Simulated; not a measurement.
System: AlGa$_{3}$N$_{4}$.

```yaml
crystal:
  lattice:
    - [3.15870, 0.00000, 0.00000]
    - [0.00000, 6.31749, 0.00000]
    - [0.00000, 0.00000, 8.92700]
  atoms:
    - { symbol: Al, position: [0.00000, 0.00000, 0.00034] }
    - { symbol: Al, position: [0.00000, 0.50000, 0.50034] }
    - { symbol: Ga, position: [0.50000, 0.75043, 0.25003] }
    - { symbol: Ga, position: [0.50000, 0.25043, 0.75003] }
    - { symbol: Ga, position: [0.50000, 0.24957, 0.25003] }
    - { symbol: Ga, position: [0.50000, 0.74957, 0.75003] }
    - { symbol: Ga, position: [0.00000, 0.00000, 0.49965] }
    - { symbol: Ga, position: [0.00000, 0.50000, 0.99965] }
    - { symbol: N, position: [0.50000, 0.00000, 0.11972] }
    - { symbol: N, position: [0.50000, 0.50000, 0.61972] }
    - { symbol: N, position: [0.00000, 0.74478, 0.37767] }
    - { symbol: N, position: [0.00000, 0.24478, 0.87767] }
    - { symbol: N, position: [0.00000, 0.25522, 0.37767] }
    - { symbol: N, position: [0.00000, 0.75522, 0.87767] }
    - { symbol: N, position: [0.50000, 0.50000, 0.12489] }
    - { symbol: N, position: [0.50000, 0.00000, 0.62489] }
```

Space group Amm2; started from the ordered alloy on zincblende lattice prototype, which need not be the ambient phase.

Theory: DFT, r2SCAN, plane waves, PAW.

> Predict the valence pseudo-density and electron localisation function between the atoms.

Al–N (1.91 Å): ρ is about 0.68 e/Å³ halfway; the ELF peaks at about 0.90 between the atoms (a shared but strongly polarised pair).
Ga–N (1.94 Å): the density is about 0.76 e/Å³ at the midpoint; the ELF peaks at about 0.85 in the valence shell of N, 0.7 Å from its nucleus, and is about 0.50 at the midpoint.

> Metal or insulator at this level of theory?

It is gapped, with a Kohn–Sham gap of 2.7 eV at the computed k-points, an upper bound to the gap of this method.

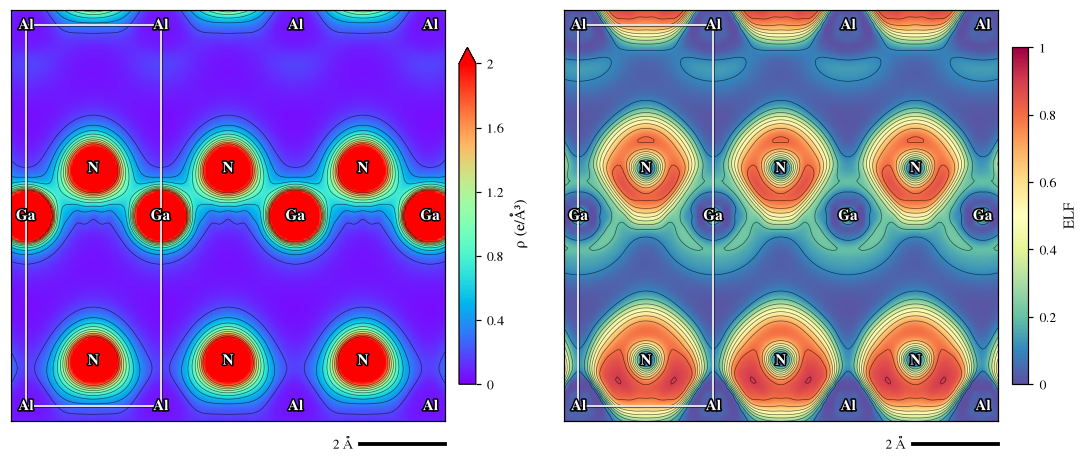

Computed valence pseudo-density and electron localisation function on the (010) plane of the conventional cell, in this order. 

The r2SCAN relaxation behind this (8 atoms in its input) took 43 s (wall time) on 2 threads of AMD EPYC 7R13 (Zen 3), with a peak memory of 0.69 GiB. Command: `dft run input.yaml --threads 2 --pin off --max-ram 18432MiB --backend cpu --events-out ev --progress --plain --runs-dir out`. The host was shared with other jobs. The program was a development build.
